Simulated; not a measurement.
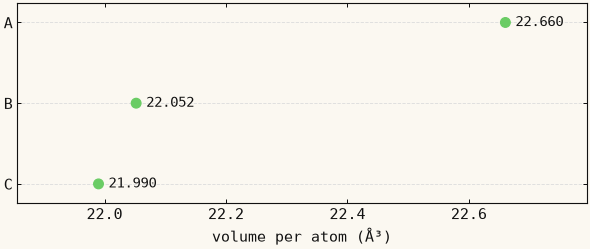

The plot gives the computed volume per atom by functional for PtSe₂. The labels are replaced by letters. In alphabetical order the cases are: PBE-D3(BJ); PBE-D4; r2SCAN+rVV10.

Computed with an electronic-structure code: relaxed lattice of one prototype by several density functionals, zero stress, symmetry kept, spin-unpolarised plane waves.

- prototype: CdCl2 (3R octahedral) bulk
- atoms in cell: 3
- periodic directions: 3

**Which letter stands for which functional?**

A: r2SCAN+rVV10 (22.7 Å³); B: PBE-D4 (22.1 Å³); C: PBE-D3(BJ) (22.0 Å³).

Cost: 3 timed runs behind this (inputs of 3 atoms) needed 12 to 76 s of wall time each, on 2 threads of Arm Neoverse V1. The hosts were shared, and the program was a development build.
